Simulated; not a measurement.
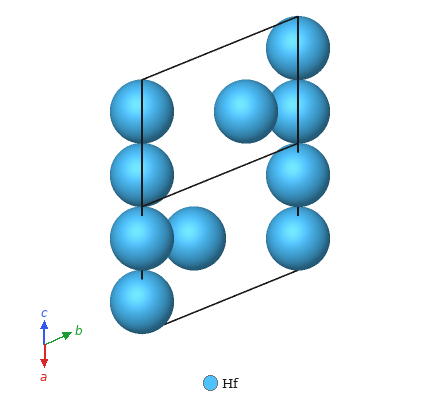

Hf (P6_3/mmc, No. 194): the geometry relaxed with DFT PBEsol, scalar-relativistic, plane waves, PAW; the starting structure was generated, so it need not be a known form of this composition.

```
CELL_PARAMETERS angstrom
4.91085 0.00000 0.00000
-2.45542 4.25292 0.00000
0.00000 0.00000 4.87210
ATOMIC_POSITIONS crystal
Hf 0.00000 0.00000 0.25000
Hf 0.00000 0.00000 0.75000
Hf 0.33333 0.66667 0.75000
Hf 0.66667 0.33333 0.25000
```

Q: What will an iDPC-like image along [101] show? Simulated as the projected potential of neutral atoms (B = 0.5 Å²) blurred by a 0.73 Å probe, the thin-sample limit of integrated differential phase contrast. Shot noise and a slight drift were added.

A: The columns repeat on a centred rectangular net of 3.46 × 8.51 Å (plane group c2mm). All columns are alike (Hf). The shortest distance between visible columns is 1.42 Å in projection. Along the beam the structure repeats every 6.92 Å (by the cell; the image doesn't show it).

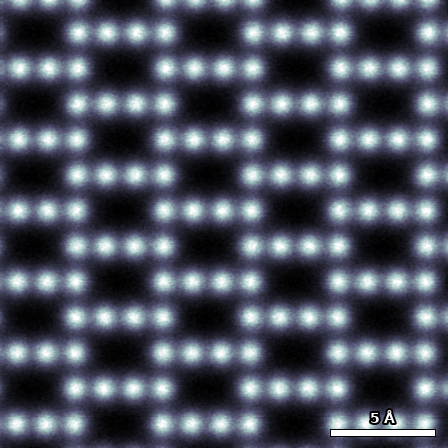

The simulated image.

Time and hardware: the PBEsol cell relaxation behind this (4 atoms in its input) needed 2.2 min on one thread (processor not recorded). The program was a development build.
